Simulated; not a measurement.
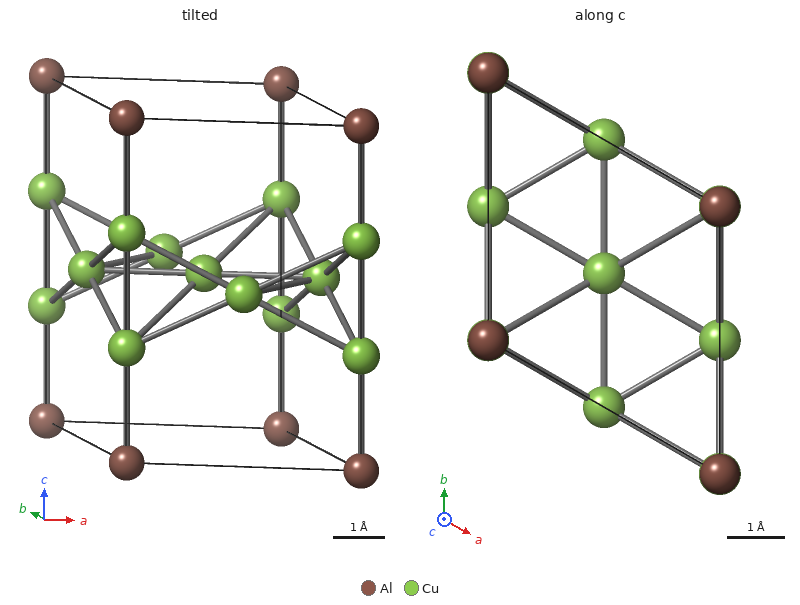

The image is a ball-and-stick drawing of a crystal, viewed slightly off an axis and along the c axis. Lines trace the edges of the conventional unit cell. Cell: a = 4.72 Å, b = 4.72 Å, c = 6.95 Å, α = 90.00°, β = 90.00°, γ = 120.00°.

The initial geometry was a random cell made by a generator, so it need not be a real form of the compound. Earlier steps of the study, as a rule a relaxation of our own, may have changed the cell and positions, so they can lie some per cent off the listed ones. The program was used for an electronic-structure calculation on it.

Question: Caption:

Answer: Its composition is AlCu$_{5}$. The symmetry is that of P6/mmm (No. 191), on a primitive hexagonal lattice. It has 6 atoms to the cell (1 Al, 5 Cu). Within bonding distance, the neighbour counts come to Al 2 and Cu 8.

Electronic-structure method: DFT PBE, scalar-relativistic, plane waves, PAW. Parameters: E_cut = 420 eV, a 12×12×6 grid in reciprocal space, Gaussian smearing of 0.1 eV, no spin polarisation.

Question: What is the electronic character?

Answer: No gap: in this calculation bands cross the Fermi level.

Question: State the Bader charges by element.

Answer: Al +1.02 e; Cu -0.45 to -0.04 e.

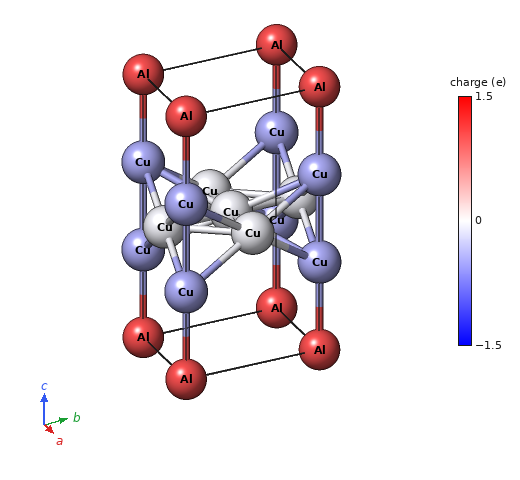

The atoms coloured by those charges. The run's cell of 6 atoms is drawn.

Question: Can this geometry be taken as optimised?

Answer: Yes. All forces vanish to within 0.01 eV/Å. The pressure is 0.0 GPa, close to zero.

The PBE single point behind this (6 atoms in its input) took 5.2 min on one thread of Intel Xeon at 2.5 GHz (Skylake/Cascade Lake), with a peak memory of 0.95 GiB. The command was `dft run input.yaml --threads 1 --pin off --max-ram 2560MiB --backend cpu --events-out ev --progress --plain --runs-dir out`. The host was shared with other jobs. The program was a development build.
